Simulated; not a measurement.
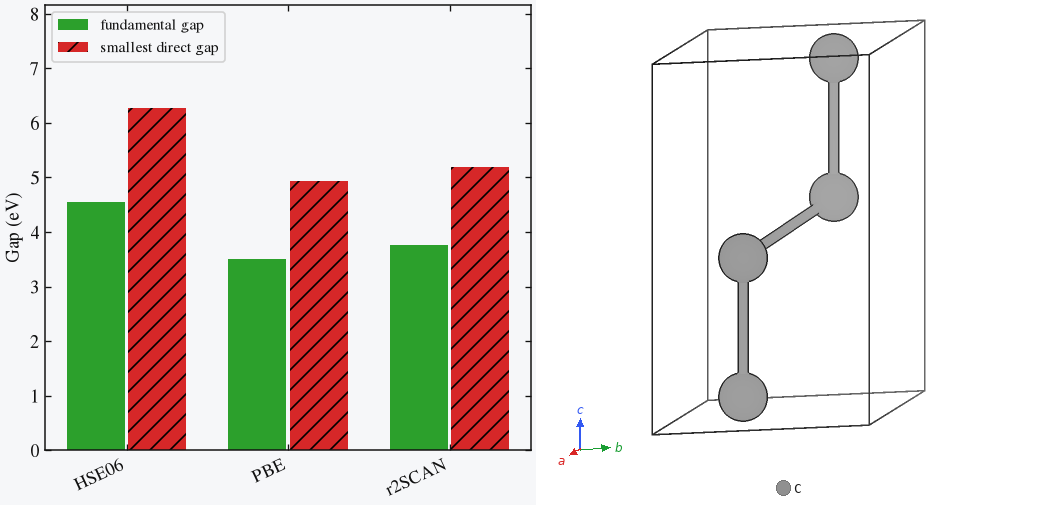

Gaps of C, space group P6_3/mmc, 4 atoms in the cell, lonsdaleite (2H) type, hydrostatic strain +1.5%, at several levels of theory on one cell (plane waves and PAW; edges over the mesh and the special points).

How does the gap depend on the level, and does its kind change?

Answer. In rising order: PBE 3.50 eV, r2SCAN 3.77 eV and HSE06 4.56 eV. It is indirect at every level.

Time and hardware: 3 timed runs behind this (inputs of 4 atoms) needed 1.4 to 36 s of wall time each, on 2 threads of Intel Xeon Platinum 8488C (Sapphire Rapids). The hosts were shared, and the program was a development build.
